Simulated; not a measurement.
**Band-structure calculation of ZnO**

ZnO (2 atoms in the cell), computed with DFT PBE, scalar-relativistic, plane waves, PAW, no spin polarisation.

The structure was made by a generator, so it may or may not be a known phase. Figures and captions count atoms from 1; the log counts them from 0 in places.

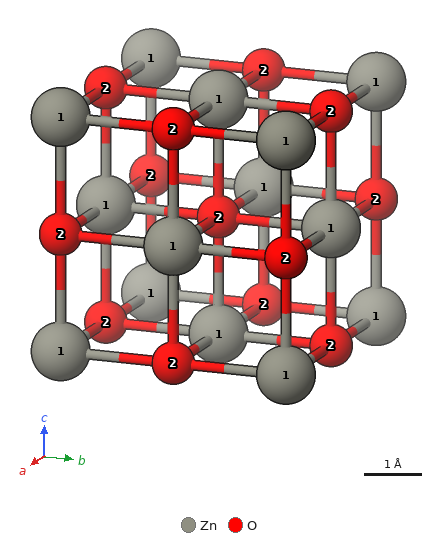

*The structure (ball-and-stick view of the cell 4 times as large as that of the calculation, set on its symmetry axes, seen slightly off an axis; atoms are numbered from 1 in the order of the input).*

Near neighbours in the crystal (not all of them lie inside the picture): Zn has 6 O at 2.16 Å; O has 6 Zn at 2.16 Å.

Results in brief:

| quantity | value |
| --- | --- |
| outcome | converged |
| space group (tolerance 0.01 Å) | Fm-3m (225) |
| electrons treated | 18 |
| free energy | −3886.5412 eV |
| Fermi energy | 9.816 eV |
| gap on the k-point mesh | 0.75 eV |
| gap on the band path | 0.75 eV |
| pressure | 0.02 GPa |
| largest force (length of the vector) | under 0.001 eV/Å |
| hardware | 1 thread of Arm Neoverse V1, 24 GiB of memory available, shared host |
| wall time | 15 s |
| peak memory | 0.29 GiB |

Input file:
```yaml
crystal:
  lattice:
    - [0.0, 2.1649350191, 2.1649350191]
    - [2.1649350191, 0.0, 2.1649350191]
    - [2.1649350191, 2.1649350191, 0.0]
  atoms:
    - { symbol: Zn, position: [0.0, 0.0, 0.0] }
    - { symbol: O, position: [0.5, 0.5, 0.5] }
basis:
  ecutwfc: 420
kpoints:
  mp_grid: { grid: [12, 12, 12] }
  band_path:
    path:
      - [[0.0, 0.0, 0.0], [0.5, 0.0, 0.5], [0.625, 0.25, 0.625]]
      - [[0.375, 0.375, 0.75], [0.0, 0.0, 0.0], [0.5, 0.5, 0.5], [0.5, 0.25, 0.75], [0.5, 0.0, 0.5]]
    npoints: 14
hamiltonian:
  xc: pbe
scf:
  occupations: { method: gaussian, width: 0.02 }
  n_extra_bands: 6
output:
  forces: true
  stress: true
  eigenvalues: true
  populations: true
  dos: { projected: true, de: 0.02, nscf_kmesh: { grid: [18, 18, 18] } }
  bader: true
  write_density: true
  write_potential: true
  elf: true
  volumetric_format: npy
```

Launched with:
```bash
dft run input.yaml --threads 1 --pin off --max-ram 2560MiB --backend cpu --events-out ev --progress --plain --runs-dir out
```

Log:
```
scf.n_extra_bands = 6 over 9 filled bands (N_el = 18.0): the run solves 15 bands
Engine: dft, aarch64-unknown-linux-gnu
Pseudopotentials: kind: paw
Pseudopotential: Zn, paw, valence charge 12, recommended cutoff 420 eV (normal), Zn.paw
Pseudopotential: O, paw, valence charge 6, recommended cutoff 420 eV (normal), O.paw
Functional definition: PBE
  parameter kappa = 0.804
  parameter beta = 0.06672455060314922
  exchange = pbe_x(kappa = kappa, mu = beta*pi^2/3)
  correlation = pbe_c(beta = beta)
Crystal: 2 atoms, lattice volume = 20.294 Å³
Basis set: ecut = 420 eV, 411 PW (Γ), exchange–correlation on 48×48×48 points (8 copies of the dense FFT grid, shifted against one another)
Bands: 15, of which v1, the nominal top of the filled ones, is band 9 counted from 1 (8 counted from 0)
Symmetry: 48 space group operations
Space group: Fm-3m (ITA 225), of the structure as read, at distance tolerance 2.7e-5 Å
k-points: 72 of 1728
Non-local potential: Zn, projectors of the file, l = 0: 2, l = 1: 2, l = 2: 3, l = 3: 1
Non-local potential: O, projectors of the file, l = 0: 2, l = 1: 2, l = 2: 1
PAW form: soft (Blöchl's): semilocal exchange-correlation on the pseudo side does not see the compensation charge
PAW one-centre angular grid: Zn, 590 points (default); XC on 64 Gauss nodes
PAW one-centre angular grid: O, 110 points (default); XC on 64 Gauss nodes
Initial density: superposition of atomic densities (neutral atoms: chi_scale 0, normalization atom), corrected by the library's trained network
Initial wavefunctions: pseudopotential atomic-orbital guess
Functional: x = pbe(κ = 0.804, μ = 0.2195149727645171), c = pbe(β = 0.06672455060314922)
SCF iter   1: F=—  HF=-3886.540718 eV  |F-HF|=—  |Δ(HF+E_count)|=         —  Δρ=1.73e-3  dr2=2.73e-4  ethr=1.77e-3  ⟨swp⟩=5.1  Hψ=5475  notcnv=0
preconditioner: auto → none  [insulator: Δε(μ)=0.758 eV  Ē_g=19.163 eV  σ=0.020 eV  W_gap=1.00  n_scr=8 (ndim 8)  ℏωp=35.0 eV  f_vac=0.000  D(μ)=0.00/eV (n_scr^D=0)  ε∞_Penn≈4.3]
SCF iter   2: F=—  HF=-3886.541210 eV  |F-HF|=—  |Δ(HF+E_count)|=   4.92e-4  Δρ=4.73e-4  dr2=1.36e-5  ethr=1.51e-6  ⟨swp⟩=2.0  Hψ=2507  notcnv=0  defer=102
SCF iter   3: F=—  HF=-3886.541213 eV  |F-HF|=—  |Δ(HF+E_count)|=   3.12e-6  Δρ=3.12e-4  dr2=6.59e-6  ethr=7.54e-8  ⟨swp⟩=2.0  Hψ=1565  notcnv=0  defer=102
SCF iter   4: F=—  HF=-3886.541234 eV  |F-HF|=—  |Δ(HF+E_count)|=   2.05e-5  Δρ=5.86e-5  dr2=3.69e-7  ethr=3.66e-8  ⟨swp⟩=2.6  Hψ=1641  notcnv=0  defer=102
iter 5 did not close the SCF: its close was put off for the readings that it lacked (scf_convergence_deferred on its scf_iter line)
SCF iter   5: F=-3886.541234 eV  HF=-3886.541234 eV  |F-HF|=3.43e-8  |Δ(HF+E_count)|=   3.03e-7  Δρ=1.88e-5  dr2=6.16e-8  ethr=2.05e-9  ⟨swp⟩=2.0  Hψ=1615  notcnv=0  defer=102
SCF iter   6: F=-3886.541234 eV  HF=-3886.541234 eV  |F-HF|=7.56e-9  |Δ(HF+E_count)|=  9.84e-10  Δρ=6.49e-6  dr2=8.97e-9  ethr=3.42e-10  ⟨swp⟩=7.6  Hψ=6246  notcnv=0
SCF 1 converged in 6 iterations: F = -3886.541234 eV  dr2 = 8.97e-9
  greatest PAW one-centre occupation: 0.992 electrons in one spin orbital (limit 2), on the Zn atom at site 0 (counted from 0), in its partial waves of l = 2
```

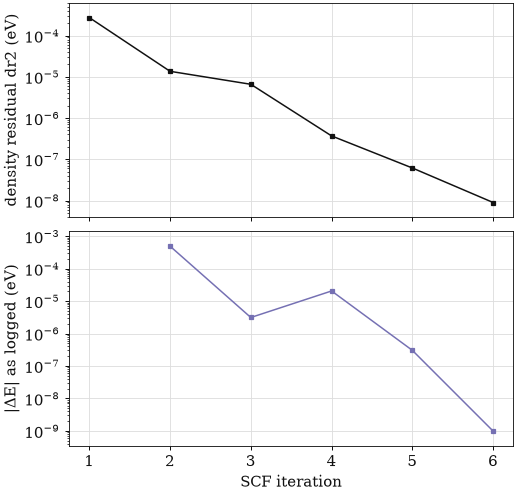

*Convergence of the self-consistent field: density residual dr2 and size of the energy change against the SCF iteration.*

The residual falls at every step.

```
NSCF: frozen V_eff on 86 k-points
NSCF: frozen V_eff on 195 k-points
SCF converged after 6 iterations
Free energy (F): -3886.541234 eV
Harris-Foulkes:  -3886.541234 eV  (|F-HF|=7.56e-9)
Internal energy: -3886.541234 eV  (E = F + TS)
E sigma→0 (E₀):  -3886.541234 eV
Fermi energy:    9.815755 eV
--- Per-component energies (eV) ---
  E_band       = 71.947546
  E_kinetic    = 305.610929
  E_local      = -1737.865921  (includes V_loc(G=0)·N_el)
  E_nonlocal   = 669.547121
  E_hartree    = 711.527106
  E_xc         = -209.701099
  E_vxc        = -144.663585  (∫ρ·V_xc dr)
  E_paw        = -1992.438687  (= ΣΔE_a)
  E_vpaw       = -443.736412  (= ΣTr[D̂ρ^β])
  E_aug_tail   = 0.002054  (compensation charges beyond the density's cutoff)
  E_ewald      = -1633.222738
  E_smearing   = -0.000000  (= −TS)
  E_closure    = -0.000000  (closes the sum)
  Σ components = -3886.541234   (vs F -3886.541234, Δ=0.00e0)
--- Forces (eV/Å), atoms counted from 1 ---
  atom   1  Zn    -0.00000000    -0.00000000    -0.00000000
  atom   2  O      0.00000000     0.00000000    -0.00000000
  max |Σ_I F_I| component: 1.54e-29 eV/Å
--- Stress (GPa, compression-positive) ---
        0.015423      -0.000000      -0.000000
        0.000000       0.015423       0.000000
       -0.000000       0.000000       0.015423
  P = ⅓ Tr σ = 0.0154 GPa (0.154 kbar)
--- Band table (eV; the first three rows and the last of 72) ---
  k-point 0: bands = ["-8.8191", "4.6065", "4.6065", "4.6065", "4.8037", "4.8037", "8.1974", "8.1974", "8.1974", "10.1908", "27.1561", "27.1561", "27.1561", "27.4678", "28.3750"]
  k-point 1: bands = ["-8.7471", "4.5615", "4.6058", "4.6058", "4.7400", "4.7400", "7.5400", "8.2982", "8.2982", "10.9149", "24.8388", "26.5924", "26.5924", "27.8985", "28.5161"]
  k-point 2: bands = ["-8.5432", "4.3587", "4.4569", "4.4569", "4.7343", "4.7343", "6.5862", "8.5524", "8.5524", "12.1252", "22.5529", "25.3470", "25.3470", "27.7994", "29.0800"]
  k-point 71: bands = ["-7.3554", "3.9427", "4.0323", "4.0323", "5.0989", "5.2775", "6.1290", "6.1290", "7.3708", "16.0815", "19.7758", "19.7758", "21.2731", "30.0888", "30.0888"]
--- Löwdin populations: 2 sites ---
  site symbol       q [e]
     0     Zn     10.6093
     1      O      7.2274
  spilling = 0.009070 (of n_electrons = 18.000000)
--- Bader charges: 2 sites ---
  site symbol  charge [e]  shift [e]
     0     Zn      1.2623     0.0043
     1      O     -1.2623     0.0043
  estimated error of the sums over rays = 3.8e-4 e
```

File bader_charges.tsv:
```
# site	symbol	x_ang	y_ang	z_ang	partial_charge_e	electrons	volume_ang3	relative_density_drop	shared_charge_e	partial_wave_shift_e
# quadrature_error_electrons = 3.8e-4
0	Zn	0.0000	0.0000	0.0000	1.26229	28.73771	9.07	-	1.26229	0.00429
1	O	2.1649	2.1649	2.1649	-1.26230	9.26230	11.23	-	-1.26230	0.00429
```

File populations.tsv:
```
# site	symbol	l	j	q
# orbitals = lowdin
# n_electrons = 18.000000
# spilling = 0.009070
0	Zn	0_4S	-	0.622219
0	Zn	2_3D	-	9.987103
1	O	0_2S	-	1.898475
1	O	1_2P	-	5.328948
```

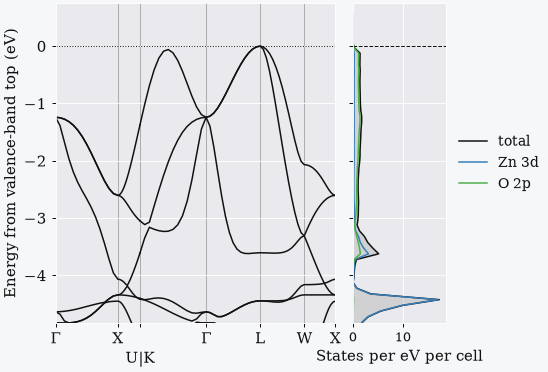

*Band structure along Γ–X–U|K–Γ–L–W–X and density of states (projected on Löwdin-orthogonalised atomic shells), with energies from the valence-band top.*

There is a gap of 0.75 eV on this path, indirect, from L to Γ.

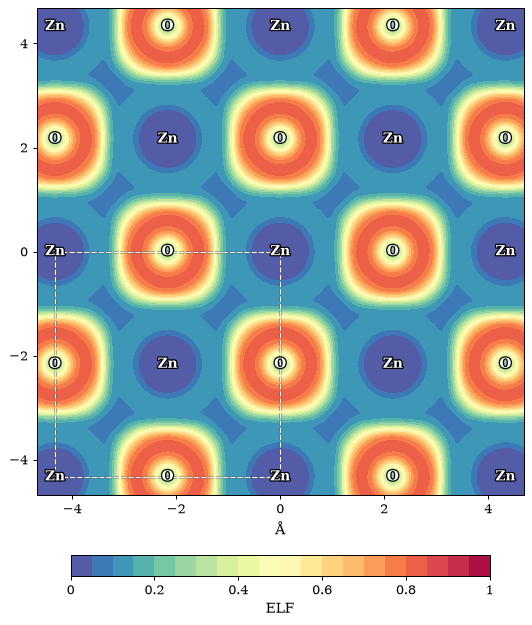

*Electron localisation function on the (100) plane of the conventional cell.*

Atoms in the plane: Zn and O. Zn–O (2.16 Å): the ELF is about 0.15 at the midpoint. The plotted fields are those of the smooth pseudo-waves, so they aren't physical inside the PAW spheres.

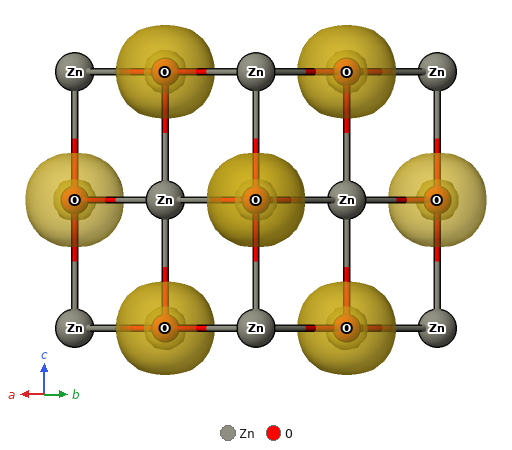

*Isosurface of the ELF at 0.7 (yellow), seen along [110]. Only the valence region is drawn (cores and ρ < 0.01 e/Å³ removed). Sticks mark near contacts. The outline is the cell set on symmetry axes.*

Profiles from the grid: Zn–O (2.16 Å): the ELF is about 0.15 at the midpoint.
